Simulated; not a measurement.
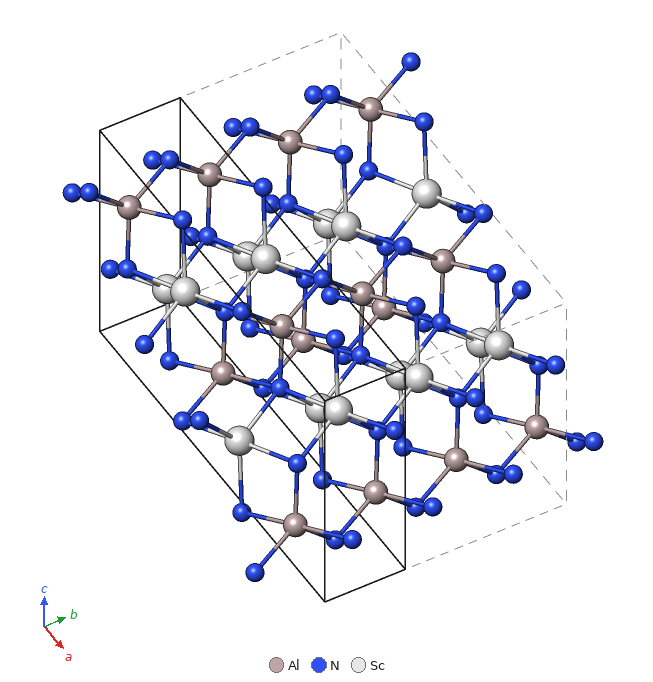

The crystal in a ball-and-stick representation, seen from a general direction. A 1×3×1 array of cells is drawn; the conventional unit cell has the solid edges. A few atoms beyond the faces are included.

ScAlN2, space group C2/m (No. 12), a = 10.56 Å, b = 3.47 Å, c = 6.17 Å, α = 90.00°, β = 125.21°, γ = 90.00°.

The calculation: DFT, HSE06, plane waves, PAW, with an energy cutoff of 420 eV, k-points about 0.49 Å⁻¹ apart, no spin polarisation.

> Is it conducting or gapped at this level?

A semiconductor at this level, with a gap of 2.66 eV, indirect; the smallest direct gap is 3.56 eV.

> What pressure does the calculation give for this cell?

The computed pressure is -0.9 GPa (stretched: it would shrink).

Origin of the cell: a structure type filled with these elements by a generator (whether the compound takes this form wasn't checked). Earlier steps of the study, as a rule a relaxation of our own, may have changed the cell and positions, so they can lie some per cent off the listed ones. An electronic-structure calculation with the program was run on it.

The HSE06 single point behind this (8 atoms in its input) took 5.1 min of wall time on 4 threads of Intel Xeon at 2.5 GHz (Skylake/Cascade Lake), with a peak memory of 2.2 GiB. The host was shared with other jobs. The program was a development build.
